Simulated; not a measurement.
## Dielectric-response calculation, with input and output: SrHfN$_{2}$

SrHfN$_{2}$ (P3m1, 4 atoms in the cell), computed with DFT, PBE, plane waves, PAW, no spin polarisation.

The structure was built on a prototype by a generator; it need not be a known phase. The geometry comes from this level: r2SCAN.

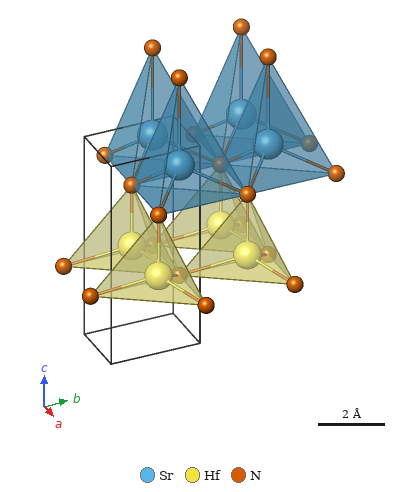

**Figure 1.** The input geometry (polyhedral view of the cell of the calculation, repeated 2 × 2 × 1, seen slightly off an axis; polyhedra are completed across the faces of the cell). An atom can appear more than once, as a periodic image.

Input file:
```yaml
crystal:
  lattice:
    - [3.6826444198, 0.0, 0.0]
    - [-1.8413222099, 3.1892636206, 0.0]
    - [0.0, 0.0, 6.2117759368]
  atoms:
    - { symbol: Sr, position: [0.3333333333, 0.6666666667, -0.0121732333] }
    - { symbol: Hf, position: [0.6666666667, 0.3333333333, 0.5130333792] }
    - { symbol: "N", position: [0.3333333333, 0.6666666667, 0.4293200078] }
    - { symbol: "N", position: [0.6666666667, 0.3333333333, 0.8198198463] }
kpoints:
  mp_grid: { grid: [6, 6, 4] }
hamiltonian:
  xc: pbe
scf:
  occupations: { method: fixed }
dielectric: {}
```

Launched with:
```bash
dft run input.yaml --threads 2 --pin off --max-ram 2211MiB --backend cpu --events-out ev --progress --plain --runs-dir out
```

What the program printed:
```
Engine: dft, aarch64-unknown-linux-gnu
Pseudopotentials: kind: paw
Pseudopotential: Sr, paw, valence charge 10, recommended cutoff 420 eV (normal), Sr.paw
Pseudopotential: Hf, paw, valence charge 26, recommended cutoff 420 eV (normal), Hf.paw
Pseudopotential: N, paw, valence charge 5, recommended cutoff 420 eV (normal), N.paw
Functional definition: PBE
  parameter kappa = 0.804
  parameter beta = 0.06672455060314922
  exchange = pbe_x(kappa = kappa, mu = beta*pi^2/3)
  correlation = pbe_c(beta = beta)
Crystal: 4 atoms, lattice volume = 72.957 Å³
Basis set: ecut = 420 eV, 1425 PW (Γ), exchange–correlation on 50×50×90 points (8 copies of the dense FFT grid, shifted against one another)
Bands: 28, of which v1, the nominal top of the filled ones, is band 23 counted from 1 (22 counted from 0)
Symmetry: 6 space group operations
k-points: 47 of 144 (irreducible under 2 space group operations, time reversal used)
Non-local potential: Sr, projectors of the file, l = 0: 3, l = 1: 2, l = 2: 2
Non-local potential: Hf, projectors of the file, l = 0: 3, l = 1: 2, l = 2: 2, l = 3: 3
Non-local potential: N, projectors of the file, l = 0: 2, l = 1: 2, l = 2: 1
PAW form: soft (Blöchl's): semilocal exchange-correlation on the pseudo side does not see the compensation charge
PAW one-centre angular grid: Sr, 110 points (default); XC on 64 Gauss nodes
PAW one-centre angular grid: Hf, 590 points (default); XC on 64 Gauss nodes
PAW one-centre angular grid: N, 110 points (default); XC on 64 Gauss nodes
Initial density: superposition of atomic densities (neutral atoms: chi_scale 0, normalization atom), corrected by the library's trained network
Initial wavefunctions: pseudopotential atomic-orbital guess
Functional: x = pbe(κ = 0.804, μ = 0.2195149727645171), c = pbe(β = 0.06672455060314922)
SCF iter   1: F=—  HF=-20038.135575 eV  |F-HF|=—  |Δ(HF+E_count)|=         —  Δρ=2.99e-3  dr2=9.98e-3  ethr=1.77e-3  ⟨swp⟩=5.0  Hψ=5400  notcnv=0  defer=117
preconditioner: auto → Resta (q_TF=auto, 2.526 Å⁻¹)  ε∞=5.1  [insulator: Δε(μ)=1.546 eV  Ē_g=12.829 eV  n_scr=22 (ndim 8)  ℏωp=26.1 eV  f_vac=0.062  ε∞_Penn≈5.1]
SCF iter   2: F=—  HF=-20038.136509 eV  |F-HF|=—  |Δ(HF+E_count)|=   9.33e-4  Δρ=1.83e-3  dr2=4.43e-3  ethr=2.17e-5  ⟨swp⟩=2.1  Hψ=2552  notcnv=0  defer=138
SCF iter   3: F=—  HF=-20038.137228 eV  |F-HF|=—  |Δ(HF+E_count)|=   7.20e-4  Δρ=1.24e-3  dr2=1.30e-3  ethr=9.62e-6  ⟨swp⟩=3.1  Hψ=2221  notcnv=0  defer=139
SCF iter   4: F=—  HF=-20038.137030 eV  |F-HF|=—  |Δ(HF+E_count)|=   1.98e-4  Δρ=3.61e-4  dr2=1.41e-4  ethr=2.82e-6  ⟨swp⟩=2.0  Hψ=2054  notcnv=0  defer=139
SCF iter   5: F=—  HF=-20038.137048 eV  |F-HF|=—  |Δ(HF+E_count)|=   1.84e-5  Δρ=1.56e-4  dr2=3.29e-5  ethr=3.07e-7  ⟨swp⟩=2.0  Hψ=1945  notcnv=0  defer=123
SCF iter   6: F=—  HF=-20038.137065 eV  |F-HF|=—  |Δ(HF+E_count)|=   1.65e-5  Δρ=7.39e-5  dr2=6.47e-6  ethr=7.15e-8  ⟨swp⟩=2.0  Hψ=2141  notcnv=0  defer=69
SCF iter   7: F=—  HF=-20038.137069 eV  |F-HF|=—  |Δ(HF+E_count)|=   4.11e-6  Δρ=3.28e-5  dr2=1.64e-6  ethr=1.41e-8  ⟨swp⟩=2.0  Hψ=2350  notcnv=0  defer=55
SCF iter   8: F=—  HF=-20038.137069 eV  |F-HF|=—  |Δ(HF+E_count)|=   3.46e-7  Δρ=1.26e-5  dr2=2.25e-7  ethr=3.56e-9  ⟨swp⟩=2.0  Hψ=2112  notcnv=0  defer=47
SCF iter   9: F=—  HF=-20038.137069 eV  |F-HF|=—  |Δ(HF+E_count)|=   1.65e-8  Δρ=6.93e-6  dr2=5.60e-8  ethr=4.90e-10  ⟨swp⟩=2.0  Hψ=1875  notcnv=0  defer=47
SCF iter  10: F=—  HF=-20038.137069 eV  |F-HF|=—  |Δ(HF+E_count)|=   1.93e-9  Δρ=1.70e-6  dr2=3.60e-9  ethr=1.22e-10  ⟨swp⟩=2.0  Hψ=1930  notcnv=0  defer=47
SCF iter  11: F=—  HF=-20038.137069 eV  |F-HF|=—  |Δ(HF+E_count)|=   1.43e-9  Δρ=5.33e-7  dr2=2.52e-10  ethr=7.82e-12  ⟨swp⟩=2.0  Hψ=2111  notcnv=0  defer=47
SCF iter  12: F=-20038.137069 eV  HF=-20038.137069 eV  |F-HF|=1.09e-11  |Δ(HF+E_count)|=  3.38e-10  Δρ=1.85e-7  dr2=2.99e-11  ethr=1.00e-12  ⟨swp⟩=10.1  Hψ=6275  notcnv=0
SCF 1 converged in 12 iterations: F = -20038.137069 eV  dr2 = 2.99e-11
  greatest PAW one-centre occupation: 0.998 electrons in one spin orbital (limit 2), on the Hf atom at site 1 (counted from 0), in its partial waves of l = 0
DFPT response loops at Γ: preconditioner auto → Resta (q_TF=auto, 2.526 Å⁻¹)  ε∞=6.2 (no band partly filled); β = 1.00, the filter's whole step (`scf.mixing.beta` (0.50) is not read by the response loops at its default; to damp them type it under 1.00, their step now; it binds the ground state too); Broyden in place of MSR1
── the response to a field inside a basis, on 6×6×4 k-points: an SCF that follows is theirs, and a resumed run solves both again ──
Bands: 24, of which v1, the nominal top of the filled ones, is band 23 counted from 1 (22 counted from 0)
k-points: 42 of 144 (irreducible under 2 space group operations, time reversal used)
Initial density: handed on by an earlier stage of this run
Initial wavefunctions: pseudopotential atomic-orbital guess (no wavefunctions were taken with the density)
Eigensolver: Dense (42 Hₖ)
SCF iter   1: F=—  HF=-20038.128458 eV  |F-HF|=—  |Δ(HF+E_count)|=         —  Δρ=2.42e-4  dr2=7.34e-6  ethr=1.00e-1
preconditioner: auto → Resta (q_TF=auto, 2.526 Å⁻¹)  ε∞=6.3  [insulator: Δε(μ)=2.072 eV  Ē_g=11.311 eV  n_scr=22 (ndim 8)  ℏωp=26.1 eV  f_vac=0.060  ε∞_Penn≈6.3]
SCF iter   2: F=—  HF=-20038.128462 eV  |F-HF|=—  |Δ(HF+E_count)|=   4.11e-6  Δρ=1.33e-4  dr2=4.78e-6  ethr=1.60e-8
SCF iter   3: F=—  HF=-20038.128464 eV  |F-HF|=—  |Δ(HF+E_count)|=   1.54e-6  Δρ=7.32e-5  dr2=7.43e-7  ethr=1.04e-8
SCF iter   4: F=—  HF=-20038.128465 eV  |F-HF|=—  |Δ(HF+E_count)|=   9.55e-7  Δρ=3.10e-5  dr2=1.59e-7  ethr=1.62e-9
SCF iter   5: F=-20038.128465 eV  HF=-20038.128465 eV  |F-HF|=5.09e-9  |Δ(HF+E_count)|=   2.08e-7  Δρ=8.52e-6  dr2=1.89e-8  ethr=3.45e-10
SCF 1 converged in 5 iterations: F = -20038.128465 eV  dr2 = 1.89e-8
  greatest PAW one-centre occupation: 0.999 electrons in one spin orbital (limit 2), on the Hf atom at site 1 (counted from 0), in its partial waves of l = 0
DFPT response loops at Γ: preconditioner auto → Resta (q_TF=auto, 2.526 Å⁻¹)  ε∞=5.4 (no band partly filled); β = 1.00, the filter's whole step (`scf.mixing.beta` (0.50) is not read by the response loops at its default; to damp them type it under 1.00, their step now; it binds the ground state too); Broyden in place of MSR1
SCF converged after 12 iterations
Free energy (F): -20038.137069 eV
Harris-Foulkes:  -20038.137069 eV  (|F-HF|=1.09e-11)
Internal energy: -20038.137069 eV  (E = F + TS)
E sigma→0 (E₀):  -20038.137069 eV
Fermi energy:    10.357626 eV
--- Per-component energies (eV) ---
  E_band       = -200.164727
  E_kinetic    = 931.007547
  E_local      = -8451.726157  (includes V_loc(G=0)·N_el)
  E_nonlocal   = -949.356675
  E_hartree    = 3754.579973
  E_xc         = -595.109915
  E_vxc        = -582.950167  (∫ρ·V_xc dr)
  E_paw        = -9876.751817  (= ΣΔE_a)
  E_vpaw       = 1343.700378  (= ΣTr[D̂ρ^β])
  E_aug_tail   = 0.000185  (compensation charges beyond the density's cutoff)
  E_ewald      = -4850.780211
  E_smearing   = -0.000000  (= −TS)
  E_closure    = 0.000000  (closes the sum)
  Σ components = -20038.137069   (vs F -20038.137069, Δ=0.00e0)
--- Band table (eV; the first three rows and the last of 47) ---
  k-point 0: bands = ["-50.3912", "-22.7658", "-19.2563", "-19.0763", "-19.0763", "-5.2248", "-4.6423", "-4.6423", "-2.8668", "-1.0200", "-0.3253", "-0.3253", "-0.3224", "-0.2981", "-0.2981", "-0.2433", "-0.1262", "7.5198", "7.5198", "8.1260", "8.3899", "9.3465", "9.3465", "11.9235", "14.4245", "14.4245", "14.7343", "17.0502"]
  k-point 1: bands = ["-50.3912", "-22.7664", "-19.2549", "-19.0763", "-19.0763", "-5.2897", "-4.6424", "-4.6424", "-2.7379", "-1.0450", "-0.3252", "-0.3252", "-0.3224", "-0.2982", "-0.2982", "-0.2533", "-0.1079", "7.5205", "7.5205", "7.7345", "8.3690", "9.3214", "9.3214", "12.4596", "14.6333", "14.6333", "14.7105", "16.9354"]
  k-point 2: bands = ["-50.3912", "-22.7669", "-19.2535", "-19.0763", "-19.0763", "-5.3498", "-4.6425", "-4.6425", "-2.6091", "-1.0740", "-0.3251", "-0.3251", "-0.3224", "-0.2983", "-0.2983", "-0.2614", "-0.0915", "7.4516", "7.5213", "7.5213", "8.2789", "9.2964", "9.2964", "13.1164", "14.4498", "14.9039", "14.9039", "16.9427"]
  k-point 46: bands = ["-50.3854", "-22.6812", "-19.2579", "-19.2316", "-19.1452", "-5.7105", "-4.9759", "-4.8991", "-1.9779", "-0.8440", "-0.3532", "-0.3391", "-0.3161", "-0.3120", "-0.3018", "-0.2514", "0.0334", "7.1404", "7.7925", "8.3908", "8.9269", "9.1097", "9.9271", "13.0054", "13.4408", "14.4147", "15.1764", "16.0782"]
--- Dielectric response (ions clamped): 3 representative field directions + reference, inside a basis on a mesh of 144 k-points (Σ response iterations 24) ---
  ε∞ (high-frequency dielectric tensor):
        5.824739     0.000000     0.000000
       -0.000000     5.824739     0.000000
        0.000000     0.000000     5.613309
  Born effective charges Z* (e; rows j = field, columns β = displacement):
    site 0:
         2.24934    0.00000    0.00000
        -0.00000    2.24934    0.00000
         0.00000    0.00000    2.38966
    site 1:
         3.42676   -0.00000    0.00000
        -0.00000    3.42676   -0.00000
         0.00000   -0.00000    2.24206
    site 2:
        -3.32456   -0.00000   -0.00000
         0.00000   -3.32456    0.00000
        -0.00000    0.00000   -1.67185
    site 3:
        -2.35154   -0.00000   -0.00000
        -0.00000   -2.35154   -0.00000
        -0.00000   -0.00000   -2.95987
  Z* charge neutrality: 2.823e-3 e pre-enforcement
  solved inside a basis spanned on kpoints, on 6×6×4 k-points, its susceptibility summed on 12×12×6: ε∞ is read to err by 1.7e-2, Z* by 2.8e-2 e (field_mesh: kpoints solves on kpoints); Z* is corrected for what the basis lacks
```

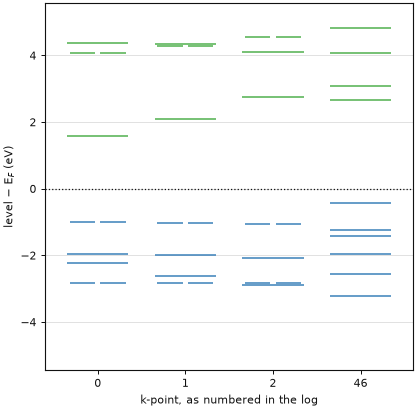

**Figure 2.** Kohn–Sham levels near the Fermi level (dotted) at the few k-points that the log prints; levels within 0.02 eV of each other stand side by side. Among these points the highest filled and lowest empty levels are 2.00 eV apart; the gap on the full mesh, 1.57 eV, has an edge at a point that isn't printed.

Key numbers:

| quantity | value |
| --- | --- |
| outcome | converged |
| space group (tolerance 0.01 Å) | P3m1 (156) |
| electrons treated | 46 |
| free energy | −20038.1371 eV |
| Fermi energy | 10.358 eV |
| gap on the k-point mesh | 1.57 eV |
| ε∞ (xx, yy, zz) | 5.82, 5.82, 5.61 |
| Born charges (mean of the diagonal) | Hf2 (3.03 e); N3 (−2.77 e); N4 (−2.55 e); Sr1 (2.30 e) |
| hardware | 2 threads of Arm Neoverse V1, 24 GiB of memory available, shared host |
| wall time | 80 s (CPU time 2.6 min) |
| peak memory | 0.73 GiB |

Notes:

Spin–orbit coupling is left out, which matters for Hf.
